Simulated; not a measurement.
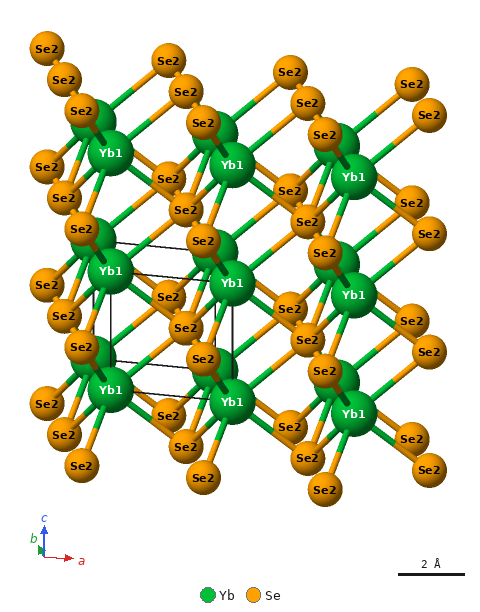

This is crystalline YbSe (built on the WC type). The picture is a ball-and-stick view of the cell of the calculation, repeated 2 × 1 × 2 with one cell outlined, seen from a free direction.

The calculation used DFT r2SCAN, scalar-relativistic, plane waves, PAW. Set-up: plane-wave cutoff 500 eV; k-point mesh 10 × 10 × 10; occupations gaussian; smearing width 0.05 eV; no spin polarisation.

Change: The cell is strained by +1.5 % along [1 0 1], −1.5 % along [1 0 −1], none along the third axis (volume 0.0 %), the atoms keeping their fractional coordinates. No relaxation follows.

Input
```yaml
crystal:
  lattice:
    - [4.0061977247, 0.0, 0.0600929659]
    - [-2.0030988623, 3.4694690022, -0.0300464829]
    - [0.0556217119, 0.0, 3.7081141256]
  atoms:
    - { symbol: Yb, position: [0.0, 0.0, 0.0] }
    - { symbol: Se, position: [0.6666666667, 0.3333333333, 0.5] }
basis:
  ecutwfc: 500
  ecutrho_ratio: 4
kpoints:
  mp_grid: { grid: [10, 10, 10] }
hamiltonian:
  xc: r2scan
scf:
  occupations: { method: gaussian, width: 0.05 }
output:
  forces: true
  stress: true
  eigenvalues: true
```

Launched with:
```bash
dft run input.yaml --threads 2 --pin off --max-ram 2662MiB --backend cpu --events-out ev --progress --plain --runs-dir out
```

Q: Predict the response.

A: Energy change: +1.8 meV per atom. The pressure goes from 0.0 to 0.0 GPa. The principal stresses (compression positive) are 0.8 GPa along [1 0 −1], −0.7 GPa along [1 0 1], none along the third axis. The largest forces, 0.012 eV/Å, act on Yb1 and Se2. Some distances before and after: Se–Yb 2.964 → 2.927 to 3.002 Å. The space group (tolerance 0.01 Å) goes from P-6m2 (No. 187) to C2 (No. 5).

The changed structure in the same view:

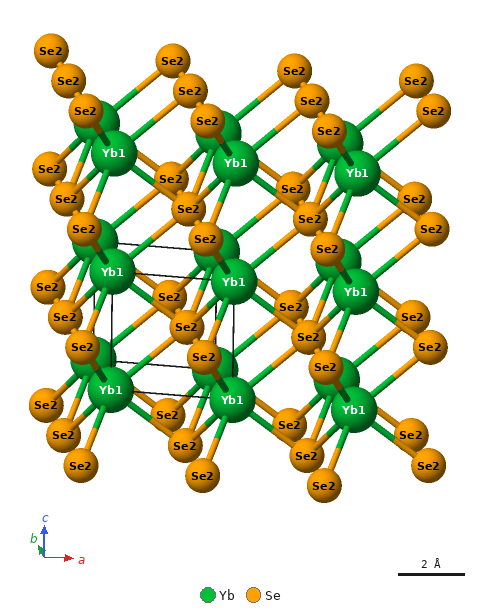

Limits of the set-up: 4f states are treated without a Hubbard U.

Wall time of the runs with 2 atoms in the input: r2SCAN single point, 52 s; r2SCAN fixed-volume relaxation, 57 s. They ran on 2 threads of Arm Neoverse V2. This isn't a like-for-like benchmark. The hosts were shared, and the program was a development build.
